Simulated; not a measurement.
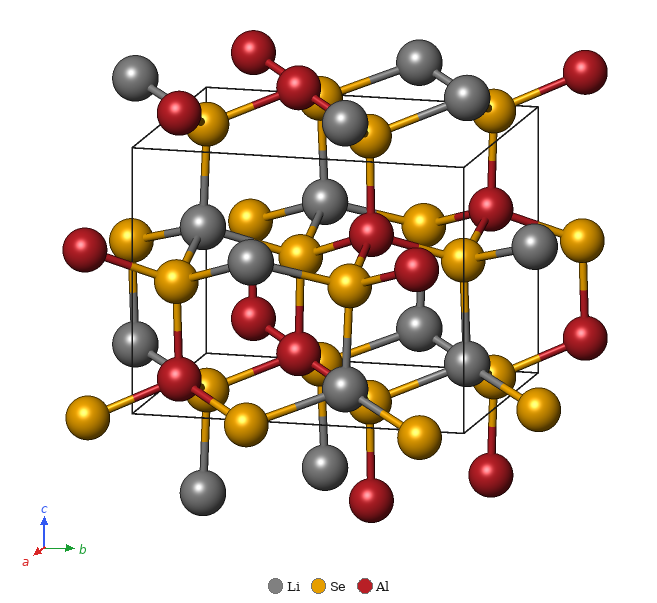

The crystal in a ball-and-stick representation, seen slightly off an axis. The parallelepiped is the conventional unit cell. Outside the box, the atoms bonded to those within are drawn. Cell: a = 6.78 Å, b = 8.17 Å, c = 6.48 Å, α = 90.00°, β = 90.00°, γ = 90.00°.

Where the cell comes from: a generated cell, made by putting these elements into a known structure type (the compound may or may not exist in this form). No relaxation was applied. A calculation with the program used it as input.

> What can be read from this drawing?

Formula: LiAlSe2. It takes space group Pna2_1 (No. 33) on a primitive orthorhombic lattice. The cell comprises 4 formula units: 4 Li, 4 Al, 8 Se. The coordination shell of Li holds four Se in a tetrahedral arrangement at about 2.5 Å. Each Se has two Li and two Al in a distorted tetrahedral arrangement (about 2.5 Å to Li, 2.4 Å to Al). About every Al there are four Se in a tetrahedral arrangement at about 2.4 Å. The bonds build a three-dimensional framework.

Computational set-up: DFT, PAW plane waves, r2SCAN, a 500 eV plane-wave basis, k-grid 4×3×4, Fermi-Dirac smearing of 0.035 eV, no spin polarisation.

> What is the band gap, if any?

An insulator at this level, with a gap of 3.96 eV on the k-mesh.

> Predict the Bader charges.

Li +0.88 e; Al +2.25 e; Se -1.57 e.

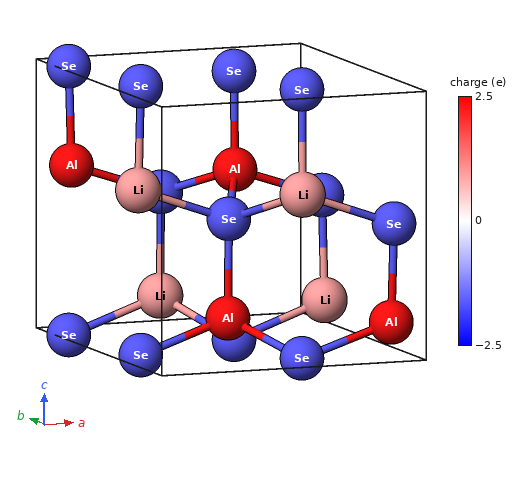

The atoms coloured by those charges. The run's cell of 16 atoms is drawn.

> Has the structure come to rest?

No. The largest force is 0.09 eV/Å, on Li. The pressure is 1.6 GPa, so the cell would expand.

Timing: the run behind this (16 atoms in its input) took 8.9 min of wall time on one thread of Intel Xeon Platinum 8259CL (Skylake/Cascade Lake). Command: `dft run input.yaml --threads 1 --pin off --max-ram 2560MiB --backend cpu --events-out ev --progress --plain --runs-dir out`. The host was shared, and the program was a development build.
